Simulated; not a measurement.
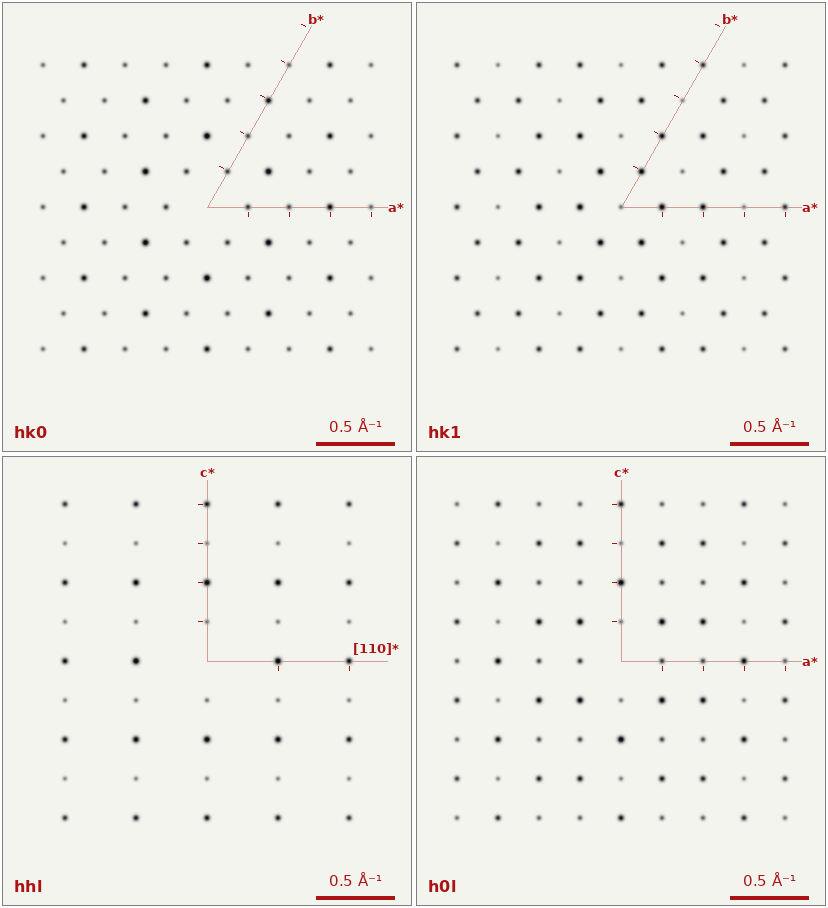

Simulated precession-type sections (X-rays; kinematic intensities, B = 0.5 Å²). The ticks mark integer indices of the conventional cell.

**What cell do the layers give?**

a* = 0.263, b* = 0.263, c* = 0.252 Å⁻¹, γ* = 60°; the cell is hexagonal with a = 4.39 Å, c = 3.97 Å (hexagonal axes).

**List the systematic absences.**

Reflections are present only under these conditions. hkl: no condition; hk0: no condition; h0l: no condition; hhl: no condition; 00l: no condition. The lattice is primitive (P).

**Which space groups fit?**

The intensities have Laue symmetry 6/mmm (the hk0 layer shows 6mm, hk1 shows 6mm). With these conditions the candidates are P622 (No. 177), P6mm (No. 183), P-6m2 (No. 187), P-62m (No. 189), P6/mmm (No. 191). Diffraction geometry alone does not choose among them; the structure has P6/mmm. The compound is ThGe2. Structure: coordinates from a relaxation at fixed volume with the program, DFT PBEsol, scalar-relativistic, plane waves, PAW; the starting structure was generated, so it need not be a known form of this composition.

The PBEsol fixed-volume relaxation behind this (3 atoms in its input) took 2.5 s of wall time on 4 threads of Intel Xeon Platinum 8559C (Emerald Rapids). Launch command: `dft run input.yaml --threads 4 --pin off --max-ram 8192MiB --backend cpu --events-out ev --progress --plain --runs-dir out`. The host was shared, and the program was a development build.
